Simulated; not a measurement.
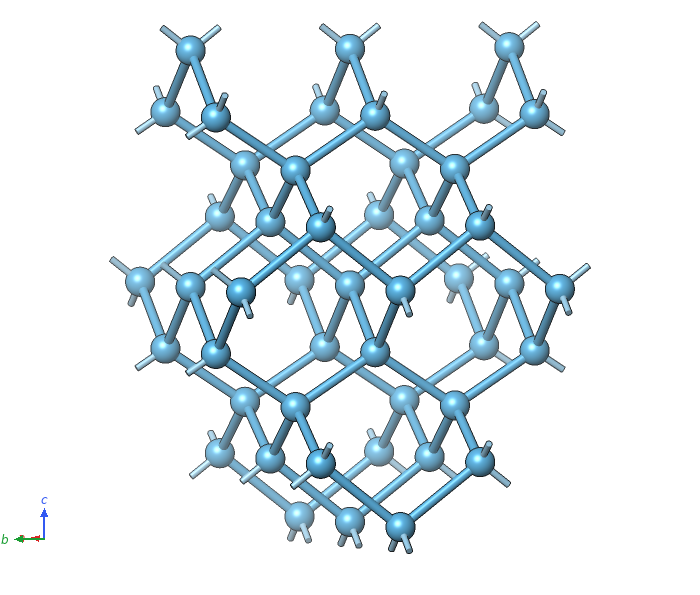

A cut-out of a periodic net derived from a crystal structure. Nodes are coloured by topological kind. Short stubs are edges that leave the cut-out.

> Classify the net: periodicity, connectivity, name.

A uninodal 4-connected, three-periodic net. It is the dia net, known from diamond, zinc blende and cristobalite.

> Give point symbol and coordination sequence.

6⁶, sequence 4, 12, 24, 42, 64.

Where the net comes from. AlInAs2 (space group P-4m2, No. 115): the input geometry of an electronic-structure calculation (not necessarily at equilibrium); the starting structure was generated, so it need not be a known form of this composition. Bonds are taken as Al–As below 2.8 Å and As–In below 3 Å. The graph is simplified in the usual way: terminal and isolated atoms are pruned, two-connected atoms become edges. Al, As and In are 4-connected nodes.

Timing: the HSE06 single point behind this (4 atoms in its input) took 10 s of wall time on 4 threads (processor not recorded). The program was a development build.
